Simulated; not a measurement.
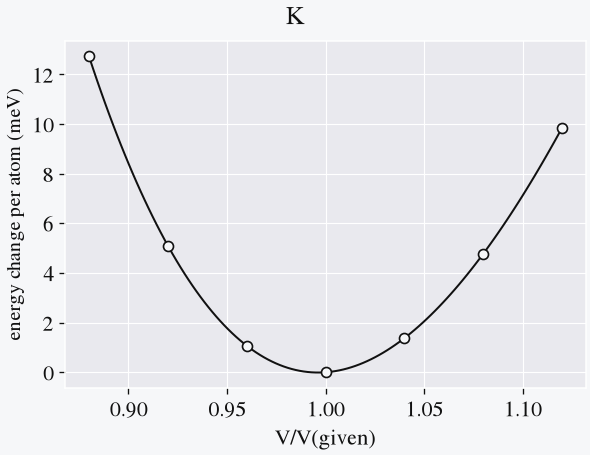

The figure shows the energy change per atom against V/V(given) for K, space group P6/mmm (No. 191).

The given structure:
```yaml
crystal:
  lattice:
    - [7.79671, 0.00000, 0.00000]
    - [-3.89836, 6.75215, 0.00000]
    - [0.00000, 0.00000, 4.63174]
  atoms:
    - { symbol: K, position: [0.00000, 0.00000, 0.00000] }
    - { symbol: K, position: [0.33333, 0.66667, 0.50000] }
    - { symbol: K, position: [0.66667, 0.33333, 0.50000] }
```

Computed with an electronic-structure code: plane-wave DFT, scalar-relativistic PAW made under PBE with cores redone for the functional, no dispersion; the given relaxed cell is scaled uniformly, energy at zero smearing counts from the unscaled cell, pressure at the given Fermi-Dirac smearing is positive in compression. Level: RPBE, no spin polarisation.

wave cutoff 420 eV; smearing width 0.1 eV; k mesh 6×6×8.

V(given) is 81.28 Å³/atom.

From this curve and the settings, what does the calculation give for the pressure at the same points?

The pressure falls from 0.49 GPa at V/V(given) 0.88 to −0.27 GPa at 1.12, and changes sign near 1.00.

| V/V(given) | pressure (GPa) |
| --- | --- |
| 0.88 | 0.49 |
| 0.92 | 0.29 |
| 0.96 | 0.13 |
| 1.00 | 0.00 |
| 1.04 | −0.11 |
| 1.08 | −0.20 |
| 1.12 | −0.27 |

Time and hardware: 7 timed runs behind this (RPBE equation of state; inputs of 3 atoms) took 1.8 to 3.3 s of wall time each (median 1.9 s), on 2 threads (processor not recorded). The program was a development build.
